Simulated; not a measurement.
SnF4: several calculations on one system

Part 1: Relaxation

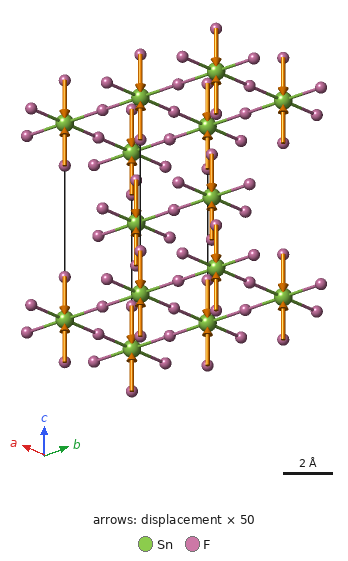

A relaxation of crystalline SnF4 (built on the SnF4 type). The starting structure is drawn; orange arrows show the displacements (the part carried along by the change of the cell is left out), magnified 50 times.

Style: ball-and-stick. Shown: the conventional cell (2 times the calculation's cell), repeated 1 × 2 × 1 with one cell outlined, from a free direction. Lengths and directions refer to the drawn axes.

Case: volume × 1.020.

Level of theory: DFT PBE, scalar-relativistic, plane waves, PAW. Set-up: plane-wave cutoff 420 eV; k-point mesh 10 × 10 × 10; occupations gaussian; smearing width 0.05 eV; no spin polarisation; cell relaxed at fixed volume; force threshold 0.01 eV/Å; at most 40 steps.

### Atoms of which element are displaced furthest, and by how much?

Fluorine: up to 0.035 Å, against 0.000 Å for tin.

### What happened in the run?

The largest moves relative to the cell, 0.035 Å, are those of F atoms. Sn stays in place. The drawn cell changes at constant volume: a = b 4.188 → 4.165 Å (−0.6 %), c 8.819 → 8.918 Å (+1.1 %). Near-neighbour distances that change, for instance: F–Sn 1.911 → 1.898 Å, F–Sn 2.094 → 2.082 Å. The space group stays I4/mmm (No. 139). Over 2 accepted moves (3 points after the start) the energy falls by 1.8 meV per atom. Largest force component: 0.32 eV/Å at the start, 0.0045 eV/Å at the end. Pressure: −1.90 GPa at the start and −0.16 GPa at the end. The SCF was repeated once at an unchanged geometry on a basis and grid sized afresh for the cell, which shifted the energy by less than 0.05 meV per atom at most. The run took 6.9 s on 4 threads of Intel(R) Xeon(R) 6975P-C (Granite Rapids), on a shared host, peak memory 0.55 GiB.

Part 2: Relaxation

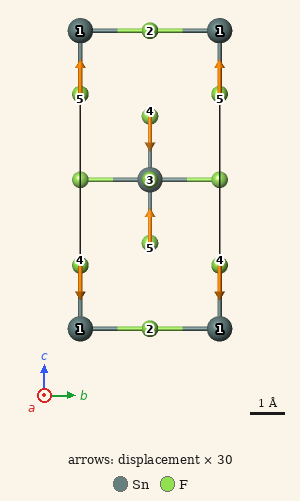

A relaxation of a crystal of SnF₄ (built on the SnF4 type). The starting structure is drawn; orange arrows show the displacements (the part carried along by the change of the cell is left out), magnified 30 times.

Style: ball-and-stick. Shown: the conventional cell (2 times the calculation's cell), along the a axis. Lengths and directions refer to the drawn axes.

Case: volume × 1.040.

Theory: DFT PBE, scalar-relativistic, plane waves, PAW. Set-up: plane-wave cutoff 420 eV; k-point mesh 10 × 10 × 10; occupations gaussian; smearing width 0.05 eV; no spin polarisation; cell relaxed at fixed volume; force threshold 0.01 eV/Å; at most 40 steps.

Question: What happened in the run?

Answer: The largest moves relative to the cell, 0.035 Å, are those of F4 and F5. F5 goes along +c. Sn stays in place. The drawn cell changes at constant volume: a = b 4.192 → 4.168 Å (−0.6 %), c 8.976 → 9.082 Å (+1.2 %). Among the contacts that change: Sn1–F4 1.910 → 1.897 Å, Sn1–F2 2.096 → 2.084 Å. The space group stays I4/mmm (No. 139). Over 2 accepted moves (3 points after the start) the energy falls by 1.7 meV per atom. Largest force component: 0.31 eV/Å at the start, 0.0046 eV/Å at the end. The pressure goes from −1.97 to −0.26 GPa. The SCF was repeated once at an unchanged geometry on a basis and grid sized afresh for the cell, which shifted the energy by less than 0.05 meV per atom at most.

Part 3: Distortion

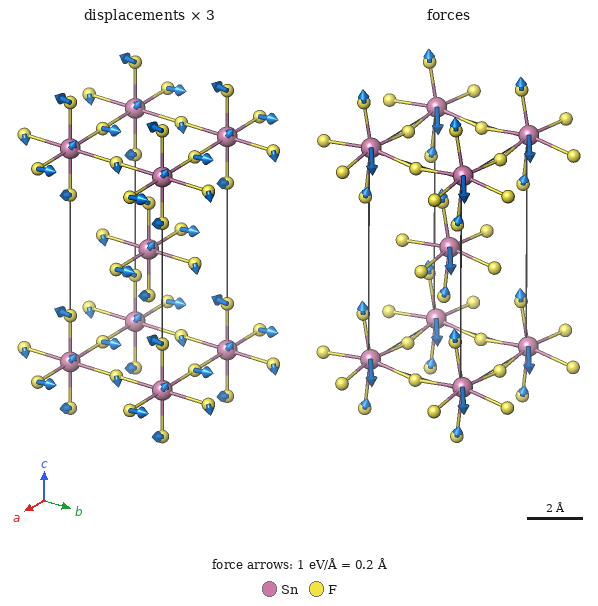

Left: crystalline SnF4 (built on the SnF4 type), with blue arrows for the displacements applied to it (without the part that the change of the cell carries along). Right: the displaced structure with the computed forces. Besides, the cell is strained by +1.4 % roughly along a, +0.3 % roughly along [−1 3 1], −0.9 % along [0 1 −1] (volume +0.8 %). A ball-and-stick model of the conventional cell (2 times the calculation's cell), seen from a free direction. Lengths and directions refer to the drawn axes.

All numbers below come from DFT PBE, scalar-relativistic, plane waves, PAW. Set-up: plane-wave cutoff 420 eV; k-point mesh 10 × 10 × 10; occupations gaussian; smearing width 0.05 eV; no spin polarisation.

**How do the forces relate to the distortion?**

Atoms are displaced by up to 0.33 Å (root mean square over those that move 0.23 Å) relative to the cell: Sn 0.14 Å along [−1 1 1]. No relaxation follows. It costs 126 meV per atom. The pressure goes from 0.0 to −1.1 GPa. The principal stresses (compression positive) are 3.2 GPa along [−1 3 −2], −2.9 GPa roughly along [3 −2 −1], −3.8 GPa along [3 3 1]. The largest force is 5.5 eV/Å, on the Sn atom, along [1 1 −3]. The forces point partly back along the displacements (cosine −0.32). Near-neighbour distances before and after: F–Sn 1.899 → 1.800 to 2.087 Å, F–Sn 2.080 → 2.035 to 2.216 Å. The space group (tolerance 0.01 Å) goes from I4/mmm (No. 139) to P1 (No. 1).
